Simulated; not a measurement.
**Geometry relaxation of MoN₂ (part 2 of 2)**

MoN₂ (R3m, 3 atoms in the cell); DFT, PBE, dispersion d3bj, plane waves, PAW, no spin polarisation; cutoff 420 eV, 6×6×6 k-mesh, Gaussian smearing of 0.1 eV.  The settings are looser than a standard set-up, so the numbers are not reference values.

### Output, continued
```
SCF iter   1: F=—  HF=-5723.478346 eV  |F-HF|=—  |Δ(HF+E_count)|=         —  Δρ=7.30e-4  dr2=2.20e-4  ethr=1.04e-6  ⟨swp⟩=2.0  Hψ=3326  notcnv=0
preconditioner: auto → none  [metal: Δε(μ)=0.025 eV  Ē_g=9.262 eV  σ=0.100 eV  W_gap=0.14  n_scr=8 (ndim 8)  ℏωp=26.3 eV  f_vac=0.003  D(μ)=3.03/eV (n_scr^D=34)]
SCF iter   2: F=—  HF=-5723.478314 eV  |F-HF|=—  |Δ(HF+E_count)|=   3.21e-5  Δρ=2.26e-4  dr2=1.47e-5  ethr=9.15e-7  ⟨swp⟩=2.4  Hψ=630  notcnv=0
SCF iter   3: F=—  HF=-5723.478299 eV  |F-HF|=—  |Δ(HF+E_count)|=   1.56e-5  Δρ=8.36e-5  dr2=1.81e-6  ethr=6.14e-8  ⟨swp⟩=2.2  Hψ=682  notcnv=0
iter 4 did not close the SCF: its close was put off for the readings that it lacked (scf_convergence_deferred on its scf_iter line)
SCF iter   4: F=-5723.478299 eV  HF=-5723.478298 eV  |F-HF|=1.25e-8  |Δ(HF+E_count)|=   6.48e-9  Δρ=2.28e-5  dr2=6.23e-8  ethr=7.53e-9  ⟨swp⟩=2.6  Hψ=717  notcnv=0
iter 5 did not close the SCF: its close was put off for the readings that it lacked (scf_convergence_deferred on its scf_iter line)
SCF iter   5: F=-5723.478299 eV  HF=-5723.478299 eV  |F-HF|=6.37e-11  |Δ(HF+E_count)|=   2.42e-8  Δρ=2.62e-6  dr2=1.25e-9  ethr=2.60e-10  ⟨swp⟩=2.5  Hψ=796  notcnv=0
SCF iter   6: F=-5723.478299 eV  HF=-5723.478299 eV  |F-HF|=1.00e-11  |Δ(HF+E_count)|=  5.66e-10  Δρ=5.32e-7  dr2=6.56e-11  ethr=5.22e-12  ⟨swp⟩=4.7  Hψ=2751  notcnv=0
SCF 9 converged in 6 iterations: F = -5723.478299 eV  dr2 = 6.56e-11
relax step   9: F+E_penalty+E_count = -5723.47829852 eV  Δ(F+E_penalty+E_count) = +6.722e-5 eV  max|allowed force component| = 2.361e-4 eV/Å  Δτ_max = 0.0021 Å  P = +0.008 GPa  Ω = 31.821 Å³  energy of the carried Pulay correction = -1.241e-4 eV  (6 SCF iters, dr2 threshold 7.07e-8 eV, accepted)
iter 1 solved again at ethr=3.12e-8 eV; its pass at ethr=3.10e-3 eV (dr2=7.49e-6 eV) is discarded
SCF iter   1: F=—  HF=-5723.478540 eV  |F-HF|=—  |Δ(HF+E_count)|=         —  Δρ=3.48e-5  dr2=2.30e-8  ethr=3.12e-8  ⟨swp⟩=3.2  Hψ=4152  notcnv=0
preconditioner: auto → none  [metal: Δε(μ)=0.027 eV  Ē_g=9.264 eV  σ=0.100 eV  W_gap=0.15  n_scr=8 (ndim 8)  ℏωp=26.3 eV  f_vac=0.003  D(μ)=3.02/eV (n_scr^D=34)]
SCF iter   2: F=—  HF=-5723.478530 eV  |F-HF|=—  |Δ(HF+E_count)|=   9.67e-6  Δρ=1.72e-5  dr2=4.66e-9  ethr=9.59e-11  ⟨swp⟩=2.1  Hψ=829  notcnv=0
SCF iter   3: F=—  HF=-5723.478531 eV  |F-HF|=—  |Δ(HF+E_count)|=   5.50e-7  Δρ=1.21e-6  dr2=3.56e-11  ethr=1.94e-11  ⟨swp⟩=2.0  Hψ=763  notcnv=0
iter 4 did not close the SCF: its close was put off for the readings that it lacked (scf_convergence_deferred on its scf_iter line)
SCF iter   4: F=-5723.478531 eV  HF=-5723.478531 eV  |F-HF|=9.09e-13  |Δ(HF+E_count)|=   2.38e-9  Δρ=9.87e-8  dr2=1.61e-12  ethr=1.00e-12  ⟨swp⟩=1.8  Hψ=689  notcnv=0
iter 5 did not close the SCF: its close was put off for the readings that it lacked (scf_convergence_deferred on its scf_iter line)
SCF iter   5: F=-5723.478531 eV  HF=-5723.478531 eV  |F-HF|=0.00e0  |Δ(HF+E_count)|=  9.09e-13  Δρ=2.99e-8  dr2=1.67e-13  ethr=1.00e-12  ⟨swp⟩=1.0  Hψ=512  notcnv=0
iter 6 did not close the SCF: its close was put off for the readings that it lacked (scf_convergence_deferred on its scf_iter line)
SCF iter   6: F=-5723.478531 eV  HF=-5723.478531 eV  |F-HF|=0.00e0  |Δ(HF+E_count)|=  1.82e-12  Δρ=8.51e-9  dr2=1.13e-14  ethr=1.00e-12  ⟨swp⟩=1.0  Hψ=512  notcnv=0
iter 7 did not close the SCF: its close was put off for the readings that it lacked (scf_convergence_deferred on its scf_iter line)
SCF iter   7: F=-5723.478531 eV  HF=-5723.478531 eV  |F-HF|=9.09e-13  |Δ(HF+E_count)|=  1.82e-12  Δρ=2.38e-9  dr2=1.22e-15  ethr=1.00e-12  ⟨swp⟩=1.0  Hψ=512  notcnv=0
SCF iter   8: F=-5723.478531 eV  HF=-5723.478531 eV  |F-HF|=0.00e0  |Δ(HF+E_count)|=    0.00e0  Δρ=5.58e-10  dr2=2.76e-17  ethr=1.00e-12  ⟨swp⟩=2.0  Hψ=1345  notcnv=0
SCF 10 converged in 8 iterations: F = -5723.478531 eV  dr2 = 2.76e-17
relax step  10: F+E_penalty+E_count = -5723.47853091 eV  Δ(F+E_penalty+E_count) = -2.324e-4 eV  max|allowed force component| = 2.053e-4 eV/Å  Δτ_max = 0.0000 Å  P = +0.011 GPa  Ω = 31.821 Å³  stress off target by 3.95e-2 GPa  SCF on the basis re-selected at this cell (its energy is not comparable with the rows above)  (8 SCF iters)
```

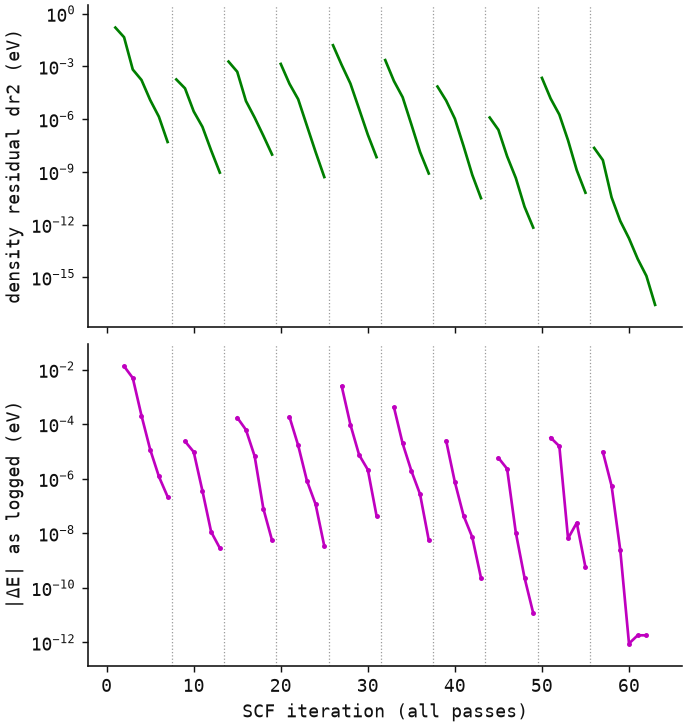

Fig. 1: Convergence of the self-consistent field: density residual dr2 and size of the energy change against the SCF iteration. The dotted lines part the SCF passes of the relaxation: geometry steps, rejected trials and re-solves on a re-selected basis. The 10 passes take 6 to 8 iterations each, 63 in all.

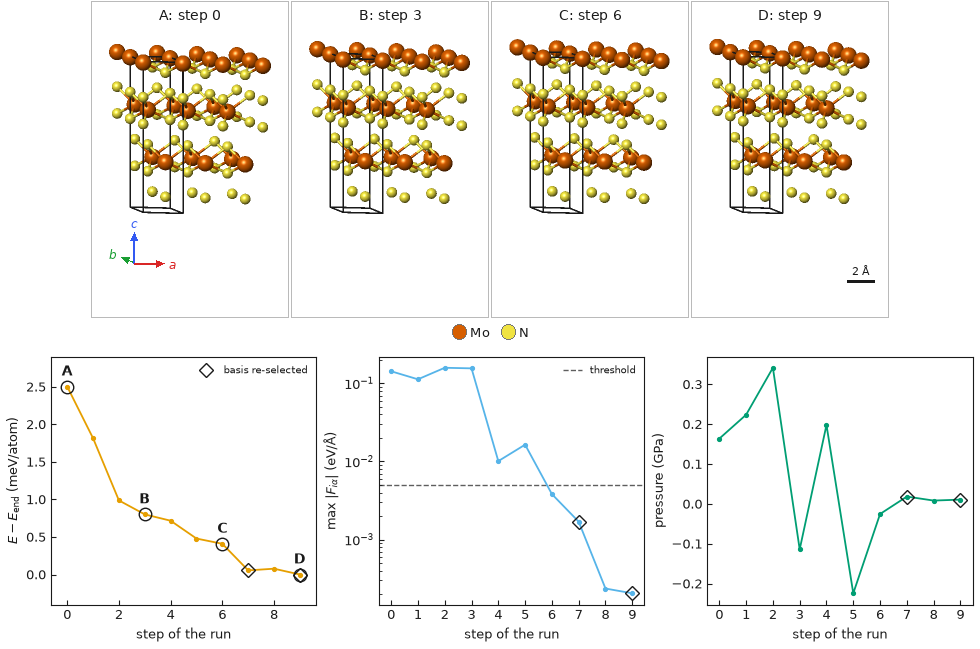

Fig. 2: Frames of the relaxation (ball-and-stick view of the cell 3 times as large as that of the calculation, set on its symmetry axes, repeated 3 × 2 × 1, seen slightly off an axis) above the curves, on which the letters mark them (the first geometry is step 0 here and step 1 in the log).

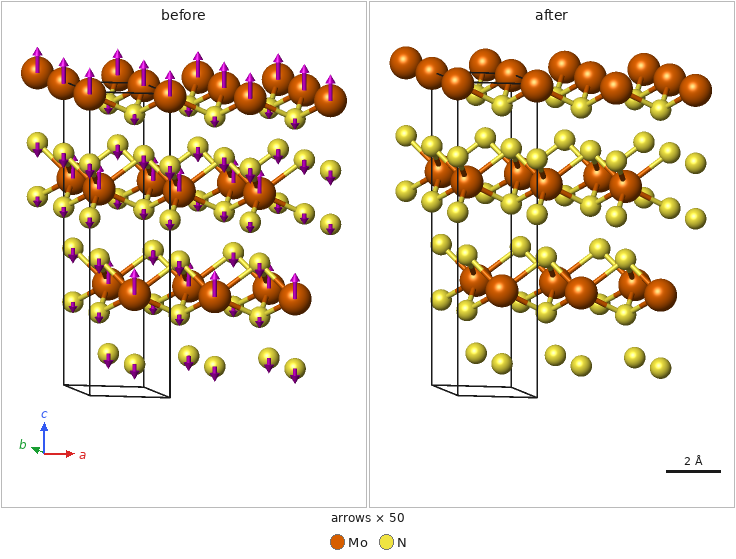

Fig. 3: Before (left) and after (right) the relaxation, at one scale (ball-and-stick view of the cell 3 times as large as that of the calculation, set on its symmetry axes, repeated 3 × 2 × 1, seen slightly off an axis). The pink arrows give the displacements (without the part carried along by the change of the cell), magnified 50 times. The largest move relative to the cell is that of Mo1, 0.020 Å. Largest moves by element: Mo 0.020 Å, N 0.012 Å. Cell: a = b 3.079 → 3.043 Å (−1.2 %), c 11.534 → 11.908 Å (+3.2 %). Volume +0.8 %. Among the contacts that change: Mo1–N2 2.140 → 2.127 Å, Mo1–N3 1.971 → 1.977 Å. Among the angles that change: N2–Mo1–N3 59.4° → 61.6°, N3–Mo1–N3 102.7° → 100.6°, Mo1–N3–Mo1 102.7° → 100.6°. The space group stays R3m (No. 160). The energy falls by 2.4 meV per atom in 7 geometry steps. The largest force component goes from 0.14 to 0.0002 eV/Å. Pressure: 0.16 GPa at the start and 0.01 GPa at the end. The basis was re-selected once at an unchanged geometry, which shifts the energy a little without any move. The energy change given includes the shifts at the re-selections in mid-walk, which come without any move. A last SCF at the same geometry on a re-selected plane-wave basis shifts the energy by −0.1 meV per atom. (Atoms are counted from 1 in the order of the input.)

```
basis re-selected at this cell: Δ(F+E_penalty+E_count) = -2.324e-4 eV, ΔP = +0.002 GPa vs the last step (what re-selecting the basis moved, of the pressure what is left beyond the Pulay correction that the steps carried, after the strain that the cell walked since its last selection, with what the two solves' SCF thresholds leave and, on support functions, any second-order correction that the steps lacked; it is no measure of the basis error at this ecutwfc). This SCF's stress stands 3.95e-2 GPa from its target on what of the cell is left free (relax.cell.stress_tol is 5.00e-2 GPa) and its largest allowed force component is 2.05e-4 eV/Å (relax.f_tol is 5.00e-3 eV/Å): within both
SCF converged after 8 iterations
Free energy (F): -5723.478531 eV
Harris-Foulkes:  -5723.478531 eV  (|F-HF|=0.00e0)
Internal energy: -5723.463449 eV  (E = F + TS)
E sigma→0 (E₀):  -5723.470990 eV
Entropy (-TS):   -0.015082 eV (-5.027 meV/atom)
Fermi energy:    14.222648 eV
--- Per-component energies (eV) ---
  E_band       = -109.890826
  E_kinetic    = 696.216477
  E_local      = -1435.595950  (includes V_loc(G=0)·N_el)
  E_nonlocal   = 234.055186
  E_hartree    = 477.409491
  E_xc         = -302.164528
  E_vxc        = -379.763909  (∫ρ·V_xc dr)
  E_paw        = -3453.729157  (= ΣΔE_a)
  E_vpaw       = -179.621815  (= ΣTr[D̂ρ^β])
  E_aug_tail   = 0.000203  (compensation charges beyond the density's cutoff)
  E_ewald      = -1938.752906
  E_disp       = -0.902264  (pairwise vdW)
  E_smearing   = -0.015082  (= −TS)
  E_closure    = 0.000000  (closes the sum)
  Σ components = -5723.478531   (vs F -5723.478531, Δ=0.00e0)
--- Forces (eV/Å), atoms counted from 1 ---
  atom   1  Mo     0.00000000    -0.00000000     0.00020533
  atom   2  N      0.00000000     0.00000000    -0.00004651
  atom   3  N      0.00000000     0.00000000    -0.00015875
  max |Σ_I F_I| component: 7.93e-8 eV/Å
--- Stress (GPa, compression-positive) ---
       -0.003656      -0.000000       0.000000
       -0.000000      -0.003656      -0.000000
        0.000000      -0.000000       0.039517
  P = ⅓ Tr σ = 0.0107 GPa (0.107 kbar)
--- Band table (eV; the first three rows and the last of 32) ---
  k-point 0: bands = ["-47.9695", "-22.0131", "-21.8599", "-21.8599", "-3.1046", "1.8373", "6.3232", "8.2293", "8.2293", "10.8182", "10.8182", "15.8540", "16.3494", "16.9088", "16.9088", "18.7511"]
  k-point 1: bands = ["-47.9508", "-22.0443", "-21.9800", "-21.8977", "-2.6867", "1.5040", "6.5785", "8.1414", "8.6967", "10.4361", "10.8710", "15.0734", "15.6868", "17.3058", "17.4526", "18.5940"]
  k-point 2: bands = ["-47.9130", "-22.3883", "-21.9723", "-21.9234", "-1.8637", "0.8962", "6.8534", "8.7632", "9.0123", "10.5788", "10.7942", "13.8946", "14.7903", "17.1534", "17.2131", "18.5333"]
  k-point 31: bands = ["-47.9690", "-22.0356", "-21.8605", "-21.8605", "-2.2382", "-0.0679", "8.0516", "8.0516", "9.7408", "11.3131", "11.3131", "12.5851", "16.1076", "16.5539", "16.5539", "18.6811"]
--- Relaxed structure (8 steps of the walk, 8 accepted, 2 SCFs on fresh bases) ---
  F+E_penalty+E_count = -5723.47853091 eV   max|allowed force component| = 2.053e-4 eV/Å   (the final SCF, on the basis selected at the relaxed cell)
  cell:  # Å, volume = 31.8213 Å³
    - [1.5212598617876467, 0.8782997894039948, 3.9693630085900384]
    - [-1.5212598617876467, 0.8782997894039948, 3.9693630085900384]
    - [1.5749781361808004e-18, -1.7565995827274172, 3.9693630077227877]
  atoms:
    - { symbol: Mo, position: [1.0059441463886696, 0.005944146388669469, 0.005944146388669358] }
    - { symbol: N, position: [0.23859735091963818, 0.23859735091963818, 0.23859735091963816] }
    - { symbol: N, position: [0.4154585026916926, 0.4154585026916926, 0.41545850269169243] }
```

### Trajectory as extended XYZ (Å, eV, eV/Å), 10 frames, from step=1 to step=10
```
3
Lattice="1.5397 0.8889 3.8446 -1.5397 0.8889 3.8446 0.0000 -1.7779 3.8446" Properties=species:S:1:pos:R:3:forces:R:3 step=1 energy=-5723.47102 pressure_GPa=0.16
Mo    1.5397    0.8889    3.9326    0.0000   0.0000   0.0650
N     0.0000    0.0000    2.7406    0.0000   0.0000  -0.1430
N     0.0000    0.0000    4.7836    0.0000   0.0000   0.0780
3
Lattice="1.5362 0.8869 3.8636 -1.5362 0.8869 3.8636 0.0000 -1.7738 3.8636" Properties=species:S:1:pos:R:3:forces:R:3 step=2 energy=-5723.47309 pressure_GPa=0.22
Mo    1.5362    0.8869    3.9530    0.0000   0.0000  -0.0485
N     0.0000    0.0000    2.7520    0.0000   0.0000  -0.0643
N     0.0000    0.0000    4.8086    0.0000   0.0000   0.1129
3
Lattice="1.5280 0.8822 3.8933 -1.5280 0.8822 3.8933 0.0000 -1.7644 3.8933" Properties=species:S:1:pos:R:3:forces:R:3 step=3 energy=-5723.47557 pressure_GPa=0.34
Mo    1.5280    0.8822    3.9803    0.0000   0.0000  -0.1586
N     0.0000    0.0000    2.7654    0.0000   0.0000   0.1046
N     0.0000    0.0000    4.8564    0.0000   0.0000   0.0539
3
Lattice="1.5266 0.8814 3.9169 -1.5266 0.8814 3.9169 0.0000 -1.7628 3.9169" Properties=species:S:1:pos:R:3:forces:R:3 step=4 energy=-5723.47613 pressure_GPa=-0.11
Mo    1.5266    0.8814    4.0008    0.0000   0.0000  -0.1559
N     0.0000    0.0000    2.7873    0.0000   0.0000   0.1166
N     0.0000    0.0000    4.8843    0.0000   0.0000   0.0393
3
Lattice="1.5182 0.8765 3.9915 -1.5182 0.8765 3.9915 0.0000 -1.7531 3.9915" Properties=species:S:1:pos:R:3:forces:R:3 step=5 energy=-5723.47638 pressure_GPa=0.20
Mo    1.5182    0.8765    4.0592    0.0000   0.0000   0.0101
N     0.0000    0.0000    2.8613    0.0000   0.0000  -0.0020
N     0.0000    0.0000    4.9741    0.0000   0.0000  -0.0081
3
Lattice="1.5239 0.8798 3.9539 -1.5239 0.8798 3.9539 0.0000 -1.7597 3.9539" Properties=species:S:1:pos:R:3:forces:R:3 step=6 energy=-5723.47709 pressure_GPa=-0.22
Mo    1.5239    0.8798    4.0272    0.0000   0.0000  -0.0072
N     0.0000    0.0000    2.8283    0.0000   0.0000  -0.0093
N     0.0000    0.0000    4.9272    0.0000   0.0000   0.0164
3
Lattice="1.5222 0.8788 3.9594 -1.5222 0.8788 3.9594 0.0000 -1.7576 3.9594" Properties=species:S:1:pos:R:3:forces:R:3 step=7 energy=-5723.47730 pressure_GPa=-0.03
Mo    1.5222    0.8788    4.0312    0.0000   0.0000  -0.0007
N     0.0000    0.0000    2.8319    0.0000   0.0000   0.0038
N     0.0000    0.0000    4.9358    0.0000   0.0000  -0.0031
3
Lattice="1.5222 0.8788 3.9594 -1.5222 0.8788 3.9594 0.0000 -1.7576 3.9594" Properties=species:S:1:pos:R:3:forces:R:3 step=8 energy=-5723.47837 pressure_GPa=0.02
Mo    1.5222    0.8788    4.0312    0.0000   0.0000  -0.0006
N     0.0000    0.0000    2.8319    0.0000   0.0000   0.0017
N     0.0000    0.0000    4.9358    0.0000   0.0000  -0.0011
3
Lattice="1.5213 0.8783 3.9694 -1.5213 0.8783 3.9694 0.0000 -1.7566 3.9694" Properties=species:S:1:pos:R:3:forces:R:3 step=9 energy=-5723.47830 pressure_GPa=0.01
Mo    1.5213    0.8783    4.0401    0.0000   0.0000   0.0002
N     0.0000    0.0000    2.8412    0.0000   0.0000   0.0000
N     0.0000    0.0000    4.9473    0.0000   0.0000  -0.0002
3
Lattice="1.5213 0.8783 3.9694 -1.5213 0.8783 3.9694 0.0000 -1.7566 3.9694" Properties=species:S:1:pos:R:3:forces:R:3 step=10 energy=-5723.47853 pressure_GPa=0.01
Mo    1.5213    0.8783    4.0401    0.0000   0.0000   0.0002
N     0.0000    0.0000    2.8412    0.0000   0.0000   0.0000
N     0.0000    0.0000    4.9473    0.0000   0.0000  -0.0002
```

This output came from the following input.

### Input file
```yaml
crystal:
  lattice:
    - [1.5396882007, 0.8889393959, 3.8445652151]
    - [-1.5396882007, 0.8889393959, 3.8445652151]
    - [0.0, -1.7778787955, 3.8445652142]
  atoms:
    - { symbol: Mo, position: [1.0076307651, 0.0076307651, 0.0076307651] }
    - { symbol: "N", position: [0.237616283, 0.237616283, 0.237616283] }
    - { symbol: "N", position: [0.4147529519, 0.4147529519, 0.4147529519] }
basis:
  ecutwfc: 420
kpoints:
  mp_grid: { grid: [6, 6, 6] }
hamiltonian:
  xc: pbe
  dispersion: d3bj
scf:
  occupations: { method: gaussian, width: 0.1 }
output:
  forces: true
  stress: true
  eigenvalues: true
  write_density: true
  write_potential: true
  elf: true
  volumetric_format: npy
relax:
  adjacent_minimum: "off"
  f_tol: 0.005
  max_steps: 80
  cell: { stress_tol: 0.05 }
```

Launched with:
```bash
dft run input.yaml --threads 1 --pin off --max-ram 2560MiB --backend cpu --events-out ev --progress --plain --runs-dir out
```

### Results in brief

```json
{"quantity": "outcome", "value": "converged"}
{"quantity": "space group (tolerance 0.01 Å)", "value": "R3m (160)"}
{"quantity": "electrons treated", "value": "24"}
{"quantity": "free energy", "value": "−5723.4785 eV"}
{"quantity": "Fermi energy", "value": "14.223 eV"}
{"quantity": "gap on the k-point mesh", "value": "none (metallic)"}
{"quantity": "pressure", "value": "0.01 GPa"}
{"quantity": "final volume", "value": "31.82 Å³"}
{"quantity": "largest force (length of the vector) at the end", "value": "under 0.001 eV/Å"}
{"quantity": "final cell", "value": "a = 4.341 Å, b = 4.341 Å, c = 4.341 Å, α = 41.03°, β = 41.03°, γ = 41.03°"}
{"quantity": "hardware", "value": "1 thread of Intel Xeon (Granite Rapids), 192 GiB of memory available, shared host"}
{"quantity": "wall time", "value": "13 s"}
{"quantity": "peak memory", "value": "0.38 GiB"}
```

### Notes

These settings are looser than, or depart from, a standard set-up, so the numbers are not reference values for this system.
